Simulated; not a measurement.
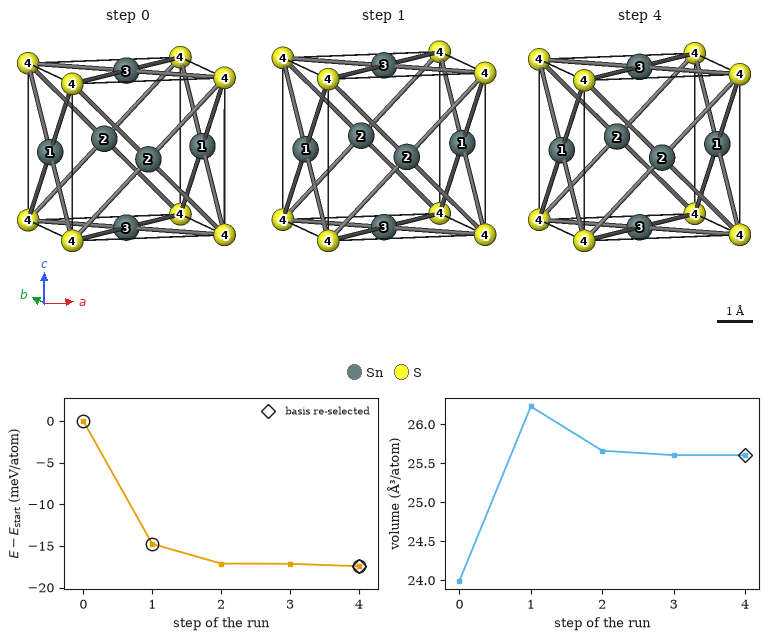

Frames of a relaxation of solid Sn$_{3}$S (built on the Cu3Au (L1_2)_221 type), marked on the history of the run. The picture is a ball-and-stick view of the cell of the calculation, seen slightly off an axis.

Case: Cu3Au (L1_2) type (Pm-3m, No. 221).

Level of theory: DFT PBE, scalar-relativistic, plane waves, PAW. (plane-wave cutoff 420 eV; k-point mesh 10 × 10 × 10; occupations gaussian; smearing width 0.1 eV; no spin polarisation; cell and atoms relaxed; force threshold 0.01 eV/Å; at most 80 steps)

**What happens along the run?**

After 3 accepted moves (4 points after the start) the energy has fallen by 17.4 meV per atom. All forces vanish by symmetry, so only the cell relaxes. The pressure goes from 3.67 to −0.01 GPa. At 1 point the geometry stayed and the basis and grid were re-selected for the new cell (energy shift of 0.3 meV per atom at most each time). No atom moves by more than 0.005 Å relative to the cell. The drawn cell changes as follows: a = b = c 4.579 → 4.679 Å (+2.2 %); the volume changes by +6.7 %. Among the contacts that change: Sn1–S4 3.238 → 3.308 Å. The space group stays Pm-3m (No. 221). Cost: 52 s on 1 thread of Arm Neoverse V1, on a shared host, peak memory 0.42 GiB. Energy changes below include the shifts from bases selected anew. From step 0 to 1: volume +9.3 %, energy −14.8 meV per atom. From step 1 to 4: volume −2.4 %, energy −2.7 meV per atom.
